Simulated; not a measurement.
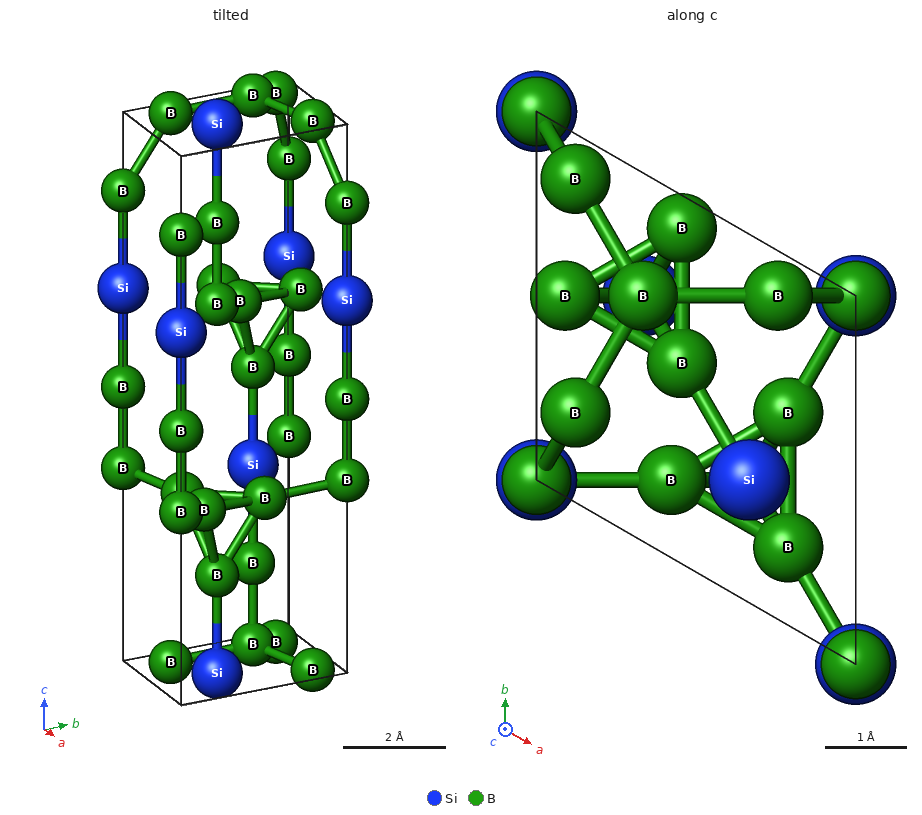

Structure drawing (ball-and-stick), viewed slightly off an axis and along the c axis. The parallelepiped is the conventional unit cell. Cell: a = 4.60 Å, b = 4.60 Å, c = 11.07 Å, α = 90.00°, β = 90.00°, γ = 120.00°.

It derives from a random cell made by a generator, so it need not be a real form of the compound. Earlier steps of the study may have refined or changed the cell and positions. An electronic-structure calculation with the program was run on it.

Caption:

Answer. It has the composition SiB₆. Space group R3m (No. 160), lattice rhombohedral (trigonal R). It has 21 atoms to the cell (3 Si, 18 B). Each Si has two B in a linear arrangement at about 2.0 Å. The numbers of neighbours within bonding distance are B 2 to 4 (mean 3.7). The bonds build a three-dimensional framework.

All computed values are from the program, DFT PBE, scalar-relativistic, plane waves, PAW. Settings: a 420 eV plane-wave basis, k-points about 0.14 Å⁻¹ apart, Gaussian smearing of 0.1 eV, no spin polarisation.

What is the band gap, if any?

Answer. No gap: in this calculation bands cross the Fermi level.

How are the electrons shared out in a Bader analysis?

Answer. Si +1.94 e; B -0.65 to +0.31 e.

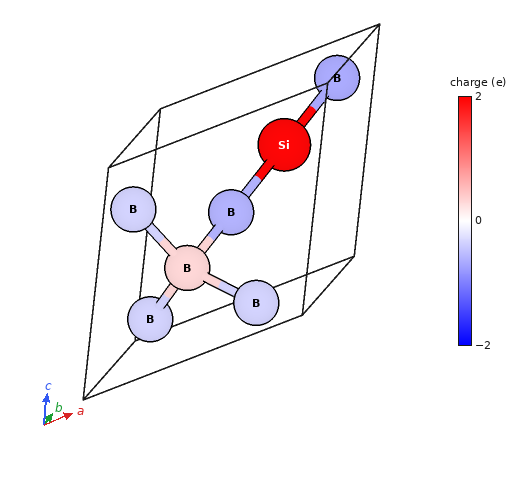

The atoms coloured by those charges. The run's cell of 7 atoms is drawn, so axes and origin can differ from the first picture.

Can this geometry be taken as optimised?

Answer. Yes. All forces vanish to within 0.01 eV/Å. The pressure is 0.0 GPa, close to zero.

The PBE single point behind this (7 atoms in its input) took 3.5 min of wall time on one thread of Arm Neoverse V1, with a peak memory of 0.63 GiB. The command was `dft run input.yaml --threads 1 --pin off --max-ram 2560MiB --backend cpu --events-out ev --progress --plain --runs-dir out`. The host was shared, and the program was a development build.
